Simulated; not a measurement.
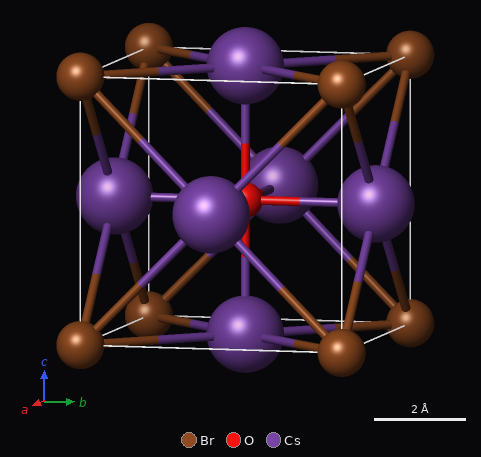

This ball-and-stick model is shown slightly off an axis. The conventional unit cell is outlined; an atom on or near a face, edge or corner is repeated at each equivalent position.

Cs₃BrO, space group Pm-3m (No. 221), a = 5.97 Å, b = 5.97 Å, c = 5.97 Å, α = 90.00°, β = 90.00°, γ = 90.00°.

Theory: DFT PBE, scalar-relativistic, plane waves, PAW. Numerical settings: a kinetic-energy cutoff of 420 eV, k-grid 6×6×6, Gaussian smearing of 0.02 eV, no spin polarisation.

Predict the gap.

A semiconductor at this level, with a gap of 0.31 eV on the k-mesh (the true edges may lie between mesh points, so the gap can be somewhat smaller).

What is the computed pressure?

The computed pressure is -0.6 GPa (stretched: it would shrink).

The model was built from a structure type filled with these elements by a generator (whether the compound takes this form wasn't checked). Earlier steps of the study may have refined or changed the cell and positions. A calculation with the program used it as input.

Cost: the PBE single point behind this (5 atoms in its input) took 16 s (wall time) on one thread (processor not recorded). The command was `dft run input.yaml --threads 1 --pin off --max-ram 1228MiB --backend cpu --events-out ev --progress --plain --runs-dir out`. The program was a development build.
